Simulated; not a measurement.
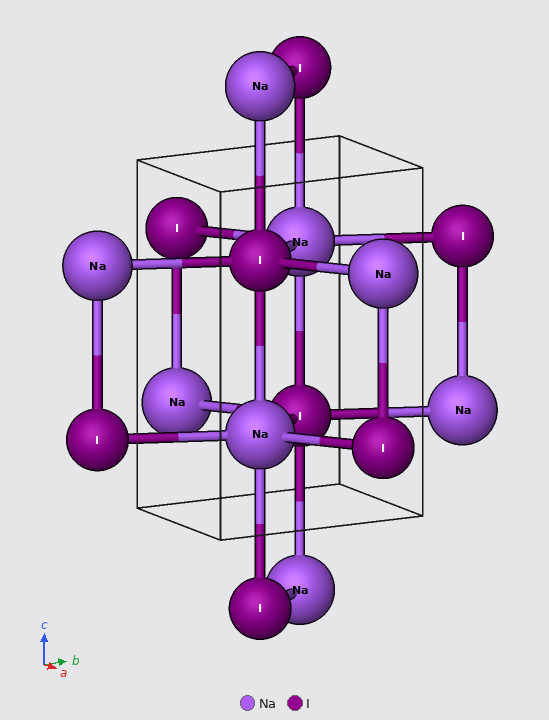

Shown here is a ball-and-stick view of the crystal, taken slightly off an axis. The edges of the conventional unit cell are marked. Atoms just outside the outline that bond to atoms inside are added.

NaI, space group P6_3/mmc (No. 194), a = 5.416 Å, b = 5.416 Å, c = 6.459 Å, α = 90.00°, β = 90.00°, γ = 120.00°. The cell started as a structure type filled with these elements by a generator (whether the compound takes this form wasn't checked). Earlier steps of the study may have refined or changed the cell and positions. The program was used for an electronic-structure calculation on it.

This one geometry was computed with an electronic-structure code (DFT, plane waves, PAW) at three levels of theory: r2SCAN, HSE06 and PBE. It was relaxed beforehand with r2SCAN.

Q: How does the band gap change with the level of theory?

A: PBE: a gap of 3.56 eV, direct; r2SCAN: a gap of 4.19 eV, direct; HSE06: a gap of 4.54 eV, direct.

Q: Collect the results in a table.

A:
| level | cutoff (eV) | k-mesh of the run's cell | gap (eV) | pressure (GPa) |
| --- | --- | --- | --- | --- |
| r2SCAN | 500 | 6×6×4 | 4.19 | 0.0 |
| HSE06 | 420 | 6×6×4 | 4.54 | 0.2 |
| PBE | 420 | 6×6×4 | 3.56 | 0.4 |

Gaps are taken on the k-mesh, the band path or extra points of each run.

Wall times with 4 atoms in the input: PBE single point, 5 s; r2SCAN single point, 8.9 s; HSE06 single point, 4.6 min. They ran on 4 threads of AMD EPYC (Zen 3). Launch command: `dft run input.yaml --threads 4 --pin off --max-ram 4608MiB --backend cpu --events-out ev --progress --plain --runs-dir out`. Each time covers all that its run computed. The hosts were shared, so the times are rough. The program was a development build.
